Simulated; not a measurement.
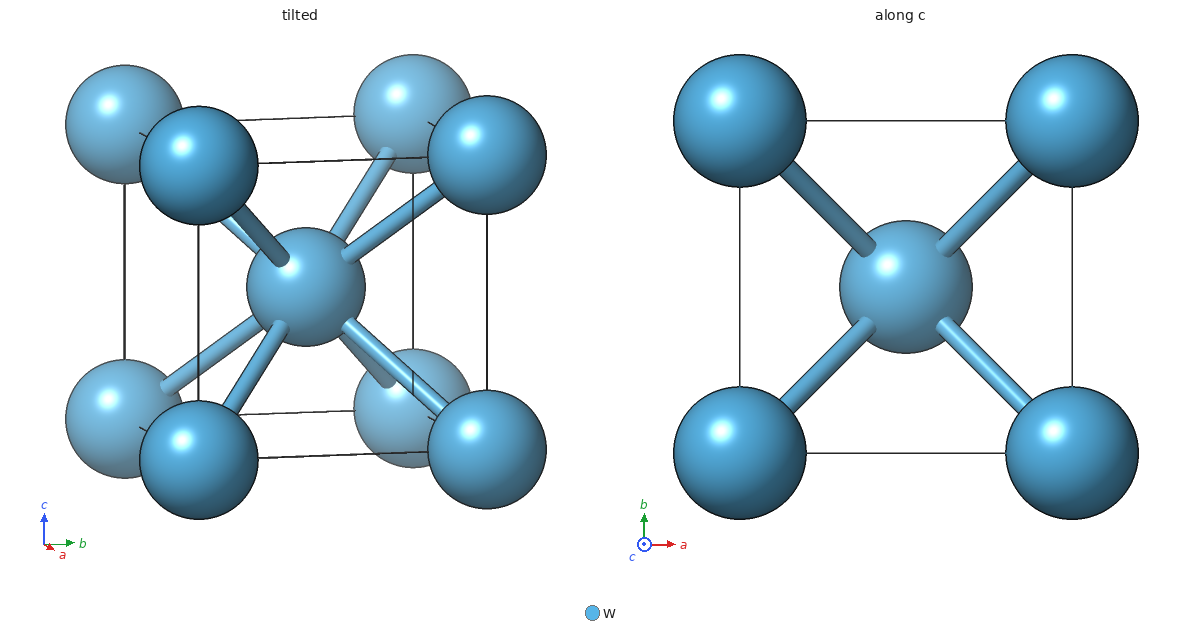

A ball-and-stick rendering, viewed slightly off an axis and along the c axis. The conventional unit cell is drawn as a box.

Unit-cell dimensions: a = 3.184 Å, b = 3.184 Å, c = 3.184 Å, α = 90.00°, β = 90.00°, γ = 90.00°.

> How many atoms does the cell contain?

2 (tungsten), counting shared atoms by their share.

> State the lattice type.

Body-centred cubic.

> Name the structure type.

Body-centred cubic (W type).

> Describe the environment of the W atoms.

Eight W in a cubic arrangement at about 2.8 Å. Some metal-metal contacts may not be counted.

> In how many dimensions do the bonds extend?

The bonds build a three-dimensional framework.

The structure comes from the standard structure of this element. What is shown is the relaxed result from DFT PBE, scalar-relativistic, plane waves, PAW.

Cost: a run of the PBE cell relaxation behind this took 7.5 s on 2 threads of Arm Neoverse V1, with a peak memory of 0.32 GiB. The host was shared, so the time is rough. The program was a development build.
